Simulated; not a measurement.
Input

```
crystal:
  lattice:
    - [0.0, 3.2869, 3.2869]
    - [3.2869, 0.0, 3.2869]
    - [3.2869, 3.2869, 0.0]
  atoms:
    - { symbol: Sb, position: [0.0, 0.0, 0.0] }
    - { symbol: As, position: [0.25, 0.25, 0.25] }
basis:
  ecutwfc: 420
kpoints:
  mp_grid: { grid: [12, 12, 12] }
hamiltonian:
  xc: pbe
scf:
  occupations: { method: fermi_dirac, width: 0.15 }
output:
  forces: true
  stress: true
  eigenvalues: true
  write_density: true
  write_potential: true
  elf: true
  volumetric_format: npy
```

Run with:

```sh
dft run input.yaml --threads 1 --pin off --max-ram 1228MiB --backend cpu --events-out ev --progress --plain --runs-dir out
```

Below, planes, directions and counts refer to the conventional cell (a = 6.57 Å, b = 6.57 Å, c = 6.57 Å, α = 90.00°, β = 90.00°, γ = 90.00°).

Space group F-43m; a generated structure, not necessarily the stable one; changed on purpose from its base cell (volume × 1.028 of the coarse rest volume).

All numbers below come from an electronic-structure code, DFT PBE, scalar-relativistic, plane waves, PAW.

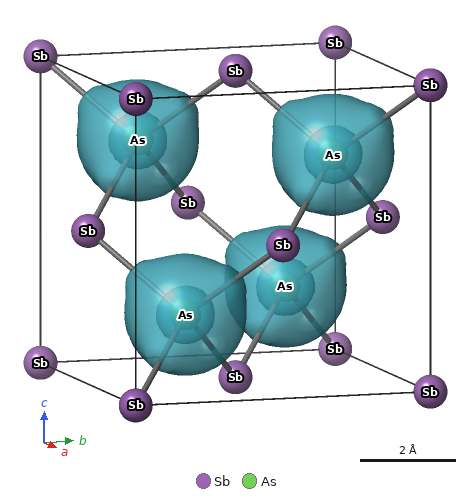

SbAs. Isosurface of the ELF at 0.55 (cyan), seen slightly off an axis. Core shells and regions of very low density are left out. Sticks mark near contacts.

Q: Identify the bonds, lone pairs and shells in this picture.

A: The surface consists of four regions on As in which the atom's valence shell and bonds are merged, counted in one cell of 8 atoms. Regions shared between cells count once.

Values along the shortest contacts:
Sb–As (2.85 Å): the ELF is about 0.60 at the midpoint.

Q: Does the calculation make it a metal, or give it a gap?

A: It has no gap at the Fermi level at this level of theory.

Time and hardware: the PBE single point behind this (2 atoms in its input) took 12 s (wall time) on one thread of Arm Neoverse V2, with a peak memory of 0.39 GiB. The host was shared with other jobs. The program was a development build.
